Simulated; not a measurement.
## AlAs: band-structure calculation (part 2 of 2)

The same run, continued: AlAs (2 atoms in the cell); DFT, HSE06, plane waves, PAW, no spin polarisation; cutoff 420 eV, 6×6×6 k-mesh, fixed occupations. The structure was built on a prototype by a generator. The geometry comes from this level: r2SCAN (a point of a series of strains). It belongs to a series of runs on one base structure; here: epitaxial_xy strain -4.0%.

Geometry of the input (Å; fractional positions):
```
0.0000  2.7254  2.9424
2.7254  0.0000  2.9424
2.7254  2.7254  0.0000
Al 0.0000  0.0000  0.0000
As 0.2500  0.2500  0.2500
```

## Output, continued
```
--- Band table (eV; the first three rows and the last of 30) ---
  k-point 0: bands = ["-31.3943", "-31.3943", "-31.3853", "-31.3848", "-31.3730", "-6.9378", "6.0397", "6.4975", "6.4975", "9.5558", "11.5647", "11.5647", "11.6669"]
  k-point 1: bands = ["-31.3942", "-31.3941", "-31.3851", "-31.3845", "-31.3730", "-6.6225", "4.1009", "5.8443", "6.2723", "10.1799", "11.9675", "12.0905", "12.7057"]
  k-point 2: bands = ["-31.3941", "-31.3937", "-31.3850", "-31.3836", "-31.3731", "-5.8139", "1.3346", "5.2821", "5.9248", "9.5425", "11.9658", "12.4477", "15.0519"]
  k-point 29: bands = ["-31.3926", "-31.3926", "-31.3859", "-31.3850", "-31.3723", "-4.7699", "-0.1109", "4.2774", "4.2774", "8.6494", "9.8369", "18.3662", "18.3662"]
```

## File bands.tsv
```
# k_distance	band_0	band_1	band_2	band_3	band_4	band_5	band_6	band_7	band_8	band_9	band_10	band_11	band_12
# fermi_ev = 6.497497
# lock_threshold_ev = 1e-6
# [0, 0, 0] at k_distance = 0.000000
# [-0.5, -0.5, 0] at k_distance = 1.067690
# [-0.375, -0.375, 0.25] at k_distance = 1.475239
# [-0.375, 0, 0.375] at k_distance = 2.172725
# [0, 0, 0.5] at k_distance = 2.870212
# [-0.5, -0.25, 0.25] at k_distance = 3.655822
# [0, 0.5, 0.5] at k_distance = 4.869145
# levels_relative_to = fermi_ev
# free_energy_ev = -5396.260930
# largest_residual_norms_ev = 1.403e-4 1.509e-4 9.780e-5 3.245e-4 1.059e-4 2.169e-4 4.391e-4 6.395e-4 6.762e-4 6.294e-4 4.901e-4 8.992e-4 2.059e-3
0.000000	-37.891820	-37.891820	-37.882788	-37.882271	-37.870534	-13.435307	-0.457814	0.000000	0.000000	3.058268	5.067166	5.067166	5.169384
1.067690	-37.890066	-37.890066	-37.883443	-37.882499	-37.869801	-11.267410	-6.608382	-2.220061	-2.220061	2.151930	3.339369	11.868710	11.868710
1.475239	-37.890587	-37.890300	-37.882815	-37.881830	-37.870117	-11.212412	-6.189803	-4.004022	-1.781794	3.171516	6.434770	9.340621	9.492069
2.172725	-37.892085	-37.890522	-37.881408	-37.880264	-37.870873	-11.054178	-5.815696	-4.011491	-2.382075	2.584381	5.449702	8.610720	9.469247
2.870212	-37.891521	-37.890936	-37.882535	-37.880632	-37.870567	-11.733157	-6.445346	-1.443425	-0.712260	2.758731	5.268015	5.781958	8.665009
3.655822	-37.891402	-37.890124	-37.881858	-37.881575	-37.870406	-11.072835	-5.911310	-3.726940	-3.322889	5.181832	6.655012	7.168011	7.506811
4.869145	-37.892735	-37.890193	-37.881255	-37.879731	-37.871028	-10.972390	-6.064826	-2.805134	-2.781026	1.732287	2.600889	10.745589	12.180583
```

## File rho_z.tsv
```
# z_ang	rho[e/angstrom^3]
# format = dft-planar-average/11
# lattice	0.000000000	2.725367652	2.942421219
# lattice	2.725367652	0.000000000	2.942421219
# lattice	2.725367652	2.725367652	0.000000000
# sites	2
# site	13	0.000000000	0.000000000	0.000000000
# site	33	1.362683826	1.362683826	1.471210610
0.000000	2.293996e-1
0.142750	2.880570e-1
0.285500	3.851998e-1
0.428250	5.505228e-1
0.571000	7.985518e-1
0.713750	1.088249e0
0.856500	1.311341e0
0.999250	1.352525e0
1.142001	1.183514e0
1.284751	8.896334e-1
1.427501	5.970871e-1
1.570251	3.844212e-1
1.713001	2.597124e-1
1.855751	1.941443e-1
1.998501	1.582936e-1
2.141251	1.352840e-1
2.284001	1.187109e-1
2.426751	1.071117e-1
2.569501	9.988441e-2
2.712251	9.629562e-2
2.855001	9.580866e-2
2.997751	9.824559e-2
3.140502	1.041928e-1
3.283252	1.150007e-1
3.426002	1.322082e-1
3.568752	1.567092e-1
3.711502	1.885254e-1
```

## File v_z.tsv
```
# z_ang	v_es[eV]	v_tot[eV]
# format = dft-planar-average/11
# xc	hse06
# density_cutoff_ev	1680
# datasets	Al=:simpson_from_first_knot:soft:fock:shift=0	As=:simpson_from_first_knot:soft:fock:shift=0
# lattice	0.000000000	2.725367652	2.942421219
# lattice	2.725367652	0.000000000	2.942421219
# lattice	2.725367652	2.725367652	0.000000000
# sites	2
# site	13	0.000000000	0.000000000	0.000000000
# site	33	1.362683826	1.362683826	1.471210610
0.000000	2.309735e0	-6.314554e0
0.142750	1.558094e0	-7.342582e0
0.285500	1.163089e0	-7.942305e0
0.428250	1.227335e0	-7.993897e0
0.571000	1.724167e0	-7.505459e0
0.713750	2.546954e0	-6.614196e0
0.856500	3.510932e0	-5.562363e0
0.999250	4.376061e0	-4.583194e0
1.142001	4.953710e0	-3.806762e0
1.284751	5.236622e0	-3.239853e0
1.427501	5.404469e0	-2.721222e0
1.570251	5.690875e0	-2.036353e0
1.713001	6.259513e0	-1.073553e0
1.855751	7.129446e0	1.614447e-1
1.998501	8.116025e0	1.464643e0
2.141251	8.910055e0	2.506836e0
2.284001	9.304784e0	3.090605e0
2.426751	9.333440e0	3.237901e0
2.569501	9.080313e0	3.037535e0
2.712251	8.539756e0	2.489014e0
2.855001	7.725189e0	1.583468e0
2.997751	6.753875e0	4.749468e-1
3.140502	5.817240e0	-6.718116e-1
3.283252	5.048332e0	-1.823185e0
3.426002	4.449751e0	-2.907560e0
3.568752	3.887440e0	-3.938529e0
3.711502	3.169348e0	-5.089758e0
```

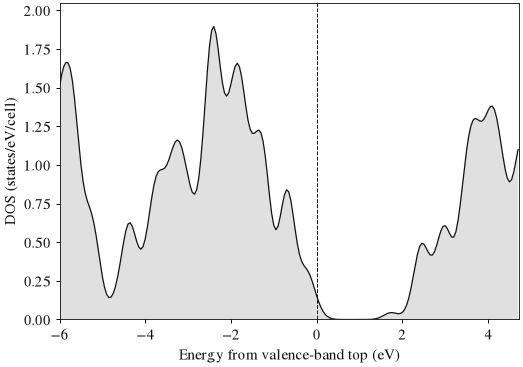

Figure 1. Density of states (the curve is built from the levels of the k mesh with Gaussians 0.4 eV wide, which also blur the band edges), with energies from the valence-band top. There is a gap of 1.73 eV on the k-point mesh. Small ripples come from the finite k-point mesh.

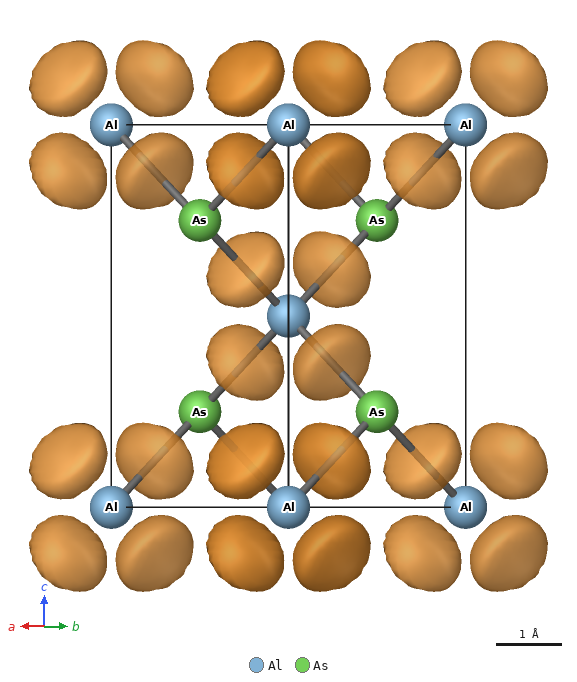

Figure 2. Isosurface of the ELF at 0.8 (orange), seen along [110]. Core shells and regions of very low density are left out. Sticks mark near contacts. The outline is the cell set on symmetry axes. Values along some short contacts: The fields are those of the smooth PAW valence density.

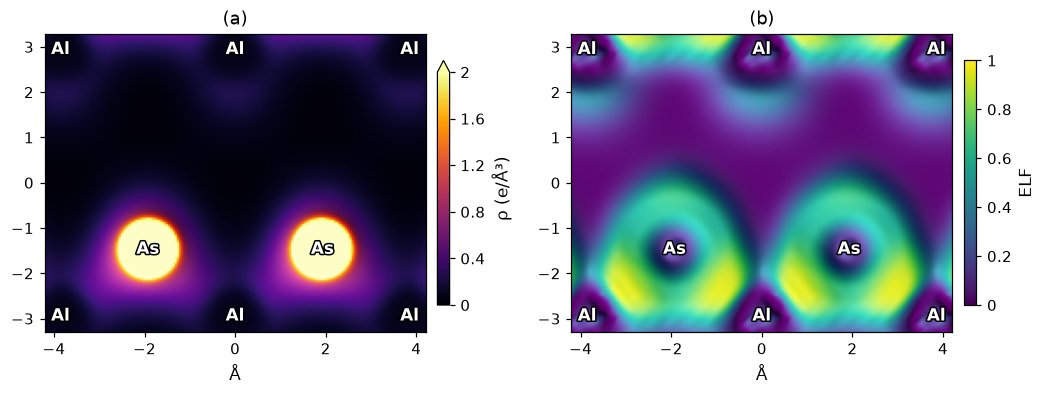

Figure 3. (a) valence pseudo-density; (b) electron localisation function on the (010) plane of the conventional cell. The section cuts through Al and As sites. Al–As (2.42 Å): ρ at the midpoint is about 0.51 e/Å³; the ELF peaks at about 0.95 between the atoms (a covalent bond). Away from the nuclei the density in this plane falls to 0.02 e/Å³ at its lowest.

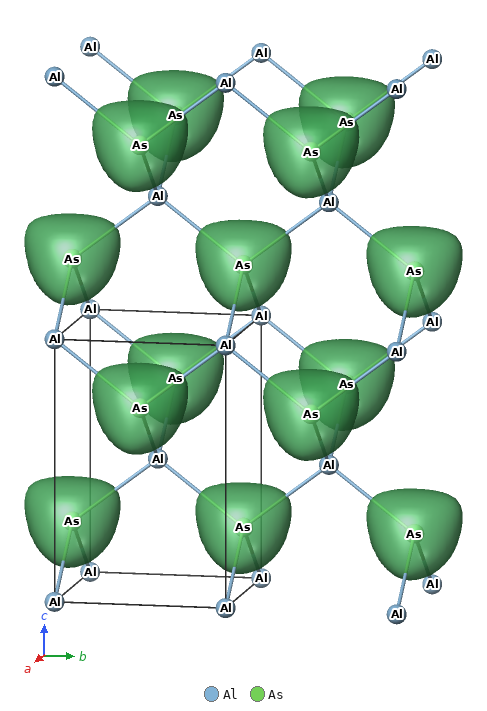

Figure 4. Isosurface of the valence charge density (pseudo) at 0.5 e/Å³ (green), seen slightly off an axis. Sticks mark near contacts. The outline is the cell set on symmetry axes. At this value the density breaks into separate islands; it holds about 70 % of the electrons treated as valence. It is pinched off along the Al–As (2.42 Å) contacts. On the grid the lowest density along these lines, outside the cores, is 0.38 e/Å³ (Al–As, 2.42 Å).

## Key numbers

```csv
quantity,value
outcome,converged
space group (tolerance 0.01 Å),I-4m2 (119)
electrons treated,18
free energy,−5396.2609 eV
Fermi energy,6.497 eV
gap on the k-point mesh,1.73 eV
pressure,3.86 GPa
largest force (length of the vector),under 0.001 eV/Å
wall time,22 s (CPU time 31 s)
peak memory,2 GiB
```

## Notes

Warnings of the run: the exchange loop's threshold is looser than advised for the stress; the SCF threshold is looser than advised for the printed stress.

Hardware used: one NVIDIA H100 GPU, with 2 threads of AMD EPYC 7R13 (Zen 3). The host was shared, and the program was a development build.
